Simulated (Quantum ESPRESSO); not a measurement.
**Run report: ZrO, relaxation of cell and atoms (part 2 of 2)**

The same run, continued: ZrO (2 atoms in the cell); Kohn-Sham DFT of a periodic cell, PBE with D3M, JTH 2.0 PBE, no spin polarisation (Quantum ESPRESSO 7.5); cutoff 489.81 eV, 9×9×10 k-mesh, cold smearing of 0.136 eV. The structure was made by a generator; it need not be a known phase. The settings are looser than a standard set-up, so the numbers are not reference values.

Geometry of the input (Å; fractional positions):
```
1.8266  -2.9188  0.0000
1.8266  2.9188  0.0000
0.0000  0.0000  2.6199
Zr 0.0000  0.0000  0.0000
O  0.5000  0.5000  0.0000
```

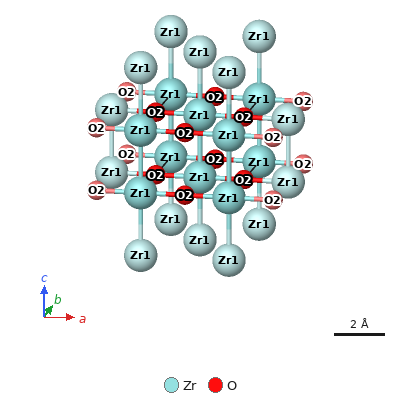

*The structure as given in the input (ball-and-stick view of the cell 2 times as large as that of the calculation, set on its symmetry axes, seen slightly off an axis; neighbours outside the cell are drawn fainter; atoms are numbered from 1 in the order of the input). An atom can appear more than once, as a periodic image.*

### What the program printed, continued
```
     bfgs converged in  21 scf cycles and  16 bfgs steps
     (criteria: energy <  1.0E-05 Ry, force <  4.0E-04 Ry/Bohr, cell <  3.0E-01 kbar)

     End of BFGS Geometry Optimization

     Final enthalpy           =    -349.1985361366 Ry

     File ./tmp/pwscf.bfgs deleted, as requested
Begin final coordinates
     new unit-cell volume =    171.85168 a.u.^3 (    25.46579 Ang^3 )
     density =      6.99165 g/cm^3

CELL_PARAMETERS (alat=  6.50688830)
   0.606854319  -0.616125759   0.000000000
   0.606854319   0.616125759   0.000000000
   0.000000000   0.000000000   0.834161067

ATOMIC_POSITIONS (alat)
Zr               0.0000000000        0.0000000000        0.0000000000
O                0.6068543186       -0.0000000000        0.0000000000
End final coordinates

     Final scf calculation at the relaxed structure.
     The G-vectors are recalculated for the final unit cell
     Results may differ from those at the preceding step.

     G-vector sticks info
     --------------------
     sticks:   dense  smooth     PW     G-vecs:    dense   smooth      PW
     Sum         549     365    121                 9217     4993     963

     Using Slab Decomposition

     bravais-lattice index     =            0
     lattice parameter (alat)  =       6.5069  a.u.
     unit-cell volume          =     171.8517 (a.u.)^3
     number of atoms/cell      =            2
     number of atomic types    =            2
     number of electrons       =        18.00
     number of Kohn-Sham states=           15
     kinetic-energy cutoff     =      36.0000  Ry
     charge density cutoff     =     216.0000  Ry
     scf convergence threshold =      1.0E-07
     mixing beta               =       0.5000
     number of iterations used =            8  plain     mixing
     press convergence thresh. =      3.0E-01
     Exchange-correlation= SLA PW PBX PBC
                           (   1   4   3   4   0   0   0)

     celldm(1)=   6.506888  celldm(2)=   0.000000  celldm(3)=   0.000000
     celldm(4)=   0.000000  celldm(5)=   0.000000  celldm(6)=   0.000000

     crystal axes: (cart. coord. in units of alat)
               a(1) = (   0.606854  -0.616126   0.000000 )
               a(2) = (   0.606854   0.616126   0.000000 )
               a(3) = (   0.000000   0.000000   0.834161 )

     reciprocal axes: (cart. coord. in units 2 pi/alat)
               b(1) = (  0.823921 -0.811523  0.000000 )
               b(2) = (  0.823921  0.811523 -0.000000 )
               b(3) = ( -0.000000  0.000000  1.198809 )

     PseudoPot. # 1 for Zr read from file:
     Zr.GGA_PBE-JTH.UPF
     Pseudo is Projector augmented-wave + core cor, Zval = 12.0
     Generated using ATOMPAW code
     Shape of augmentation charge: BESSEL
     Using radial grid of 1072 points,  6 beta functions with:
                l(1) =   0
                l(2) =   0
                l(3) =   1
                l(4) =   1
                l(5) =   2
                l(6) =   2
     Q(r) pseudized with 0 coefficients

     PseudoPot. # 2 for O  read from file:
     O.GGA_PBE-JTH.UPF
     Pseudo is Projector augmented-wave + core cor, Zval =  6.0
     Generated using ATOMPAW code
     Shape of augmentation charge: SINC**2
     Using radial grid of  943 points,  4 beta functions with:
                l(1) =   0
                l(2) =   0
                l(3) =   1
                l(4) =   1
     Q(r) pseudized with 0 coefficients

     atomic species   valence    mass     pseudopotential
     Zr               12.00    91.22400     Zr( 1.00)
     O                 6.00    15.99900     O ( 1.00)

      8 Sym. Ops., with inversion, found

   Cartesian axes

     site n.     atom                  positions (alat units)
         1        Zr     tau(   1) = (   0.0000000   0.0000000   0.0000000  )
         2        O      tau(   2) = (   0.6068543  -0.0000000   0.0000000  )

     --------------------------------------------
     DFT-D3 Dispersion Correction (3-body terms):
     --------------------------------------------
       Reference C6 values for interpolation:

         atom   Coordination number   C6
         O          0.000            31.01
         O          0.993            25.63
         O          1.989            20.74
         Zr         0.000          3645.44
         Zr         1.935          1137.36
         Zr         3.911           917.38

       Values used:

         atom   Coordination number  R0_AB[au]  C6      C8
         Zr        11.988            3.836    917.38 152111.45
         O          4.141            2.345     20.74    418.58

         Molecular C6 ( Ry / a.u.^6 ) =      1187.68

     number of k points=   150  Marzari-Vanderbilt smearing, width (Ry)=  0.0100

     Number of k-points >= 100: set verbosity='high' to print them.

     Dense  grid:     9217 G-vectors     FFT dimensions: (  27,  27,  25)

     Smooth grid:     4993 G-vectors     FFT dimensions: (  24,  24,  24)

     Check: negative core charge=   -0.000014

     Initial potential from superposition of free atoms

     starting charge      17.9959, renormalised to      18.0000
     Starting wfcs are   26 randomized atomic wfcs

     Self-consistent Calculation

     iteration #  1     ecut=    36.00 Ry     beta= 0.50
     Davidson diagonalization with overlap
     c_bands:  1 eigenvalues not converged
     c_bands:  1 eigenvalues not converged
     c_bands:  1 eigenvalues not converged
     ethr =  1.00E-06,  avg # of iterations = 13.1

     total energy              =    -348.96659300 Ry
     estimated scf accuracy    <       0.60217722 Ry

     iteration #  2     ecut=    36.00 Ry     beta= 0.50
     Davidson diagonalization with overlap
     ethr =  3.35E-03,  avg # of iterations =  2.0

     total energy              =    -349.12027094 Ry
     estimated scf accuracy    <       0.42848139 Ry

     iteration #  3     ecut=    36.00 Ry     beta= 0.50
     Davidson diagonalization with overlap
     ethr =  2.38E-03,  avg # of iterations =  1.8

     total energy              =    -349.20365059 Ry
     estimated scf accuracy    <       0.00750122 Ry

     iteration #  4     ecut=    36.00 Ry     beta= 0.50
     Davidson diagonalization with overlap
     ethr =  4.17E-05,  avg # of iterations =  2.7

     total energy              =    -349.20486834 Ry
     estimated scf accuracy    <       0.00222839 Ry

     iteration #  5     ecut=    36.00 Ry     beta= 0.50
     Davidson diagonalization with overlap
     ethr =  1.24E-05,  avg # of iterations =  1.7

     total energy              =    -349.20533347 Ry
     estimated scf accuracy    <       0.00003141 Ry

     iteration #  6     ecut=    36.00 Ry     beta= 0.50
     Davidson diagonalization with overlap
     ethr =  1.74E-07,  avg # of iterations =  2.4

     total energy              =    -349.20534268 Ry
     estimated scf accuracy    <       0.00000105 Ry

     iteration #  7     ecut=    36.00 Ry     beta= 0.50
     Davidson diagonalization with overlap
     ethr =  5.82E-09,  avg # of iterations =  2.5

     total energy              =    -349.20534301 Ry
     estimated scf accuracy    <       0.00000024 Ry

     iteration #  8     ecut=    36.00 Ry     beta= 0.50
     Davidson diagonalization with overlap
     ethr =  1.31E-09,  avg # of iterations =  2.0

     End of self-consistent calculation

     Number of k-points >= 100: set verbosity='high' to print the bands.

     the Fermi energy is    16.0543 ev

!    total energy              =    -349.20534306 Ry
     total all-electron energy =      -349.205343 Ry
     estimated scf accuracy    <          4.5E-10 Ry
     smearing contrib. (-TS)   =      -0.00008251 Ry
     internal energy E=F+TS    =    -349.20526054 Ry

     The total energy is F=E-TS. E is the sum of the following terms:
     one-electron contribution =     -16.46921381 Ry
     hartree contribution      =      22.21628541 Ry
     xc contribution           =     -21.43657803 Ry
     ewald contribution        =    -107.75829718 Ry
     DFT-D3 Dispersion         =      -0.17288877 Ry
     one-center paw contrib.   =    -225.58456817 Ry

     convergence has been achieved in   8 iterations

     Forces acting on atoms (cartesian axes, Ry/au):

     atom    1 type  1   force =     0.00000000    0.00000000    0.00000000
     atom    2 type  2   force =     0.00000000    0.00000000    0.00000000

     Total force =     0.000000     Total SCF correction =     0.000000

     Computing stress (Cartesian axis) and pressure

          total   stress  (Ry/bohr**3)                   (kbar)     P=       39.25
   0.00051746  -0.00000000   0.00000000           76.12       -0.00        0.00
  -0.00000000  -0.00003429   0.00000000           -0.00       -5.04        0.00
   0.00000000   0.00000000   0.00031726            0.00        0.00       46.67

=------------------------------------------------------------------------------=
   JOB DONE.
=------------------------------------------------------------------------------=
```

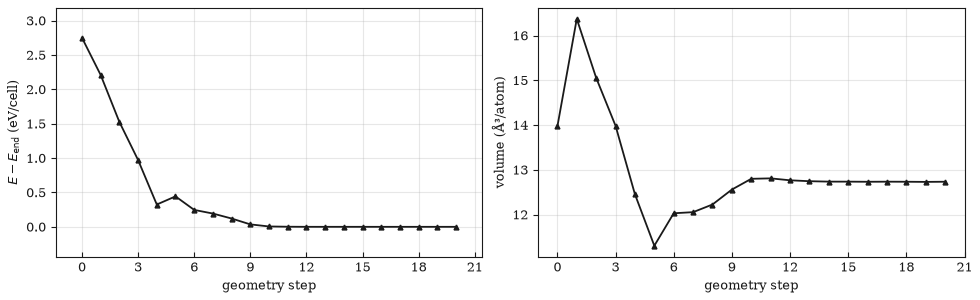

*Progress of the relaxation, step by step (steps are counted from 0).*

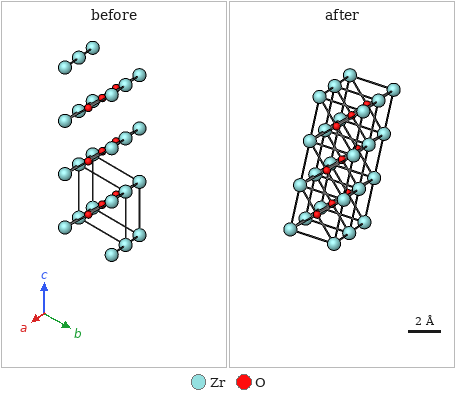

*Before (left) and after (right) the relaxation, at one scale (ball-and-stick view of the reduced cell, repeated 2 × 1 × 3, seen slightly off an axis).*

After 20 geometry steps the energy has fallen by 2.751 eV per cell of the calculation. All forces vanish by symmetry, so only the cell relaxes. No atom moves by more than 0.005 Å relative to the cell. The drawn cell changes as follows: a 2.620 → 2.872 Å (+9.6 %), b = c 3.443 → 2.978 Å (−13.5 %), α 115.9° → 90.9°; the volume changes by −8.8 %. Among the contacts that change: Zr1–O2 2.919 → 2.122 Å, Zr1–Zr1 3.443 → 2.978 Å. The space group stays Cmmm (No. 65). (Atoms are counted from 1 in the order of the input.)

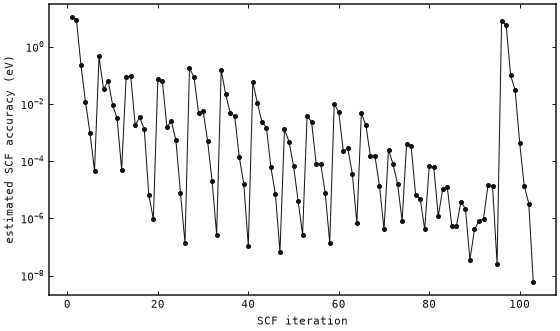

*Convergence of the self-consistent field: estimated SCF accuracy against the iteration.*

The field takes 103 iterations in all.

### Summary

```json
{"quantity": "outcome", "value": "converged"}
{"quantity": "space group (tolerance 0.01 Å)", "value": "Cmmm (65)"}
{"quantity": "electrons treated", "value": "18"}
{"quantity": "free energy", "value": "−4751.1807 eV"}
{"quantity": "Fermi energy", "value": "16.054 eV"}
{"quantity": "gap on the k-point mesh", "value": "none (metallic)"}
{"quantity": "pressure", "value": "3.92 GPa"}
{"quantity": "final volume", "value": "25.47 Å³"}
{"quantity": "largest force (length of the vector) at the end", "value": "under 0.001 eV/Å"}
{"quantity": "final cell", "value": "a = 2.978 Å, b = 2.978 Å, c = 2.872 Å, α = 90.00°, β = 90.00°, γ = 90.87°"}
{"quantity": "wall time", "value": "4.3 min"}
{"quantity": "peak memory", "value": "0.1 GiB"}
```

### Notes

Settings noted for this run: smearing set to cold (from methfessel-paxton); width set to 0.136 (from 0.2); conv_thr set to 1e-05. The settings depart from the standard set-up of this series, which can bear on the numbers.

Hardware used: one thread of Intel Xeon Platinum 8488C (Sapphire Rapids). The host was shared with other jobs.
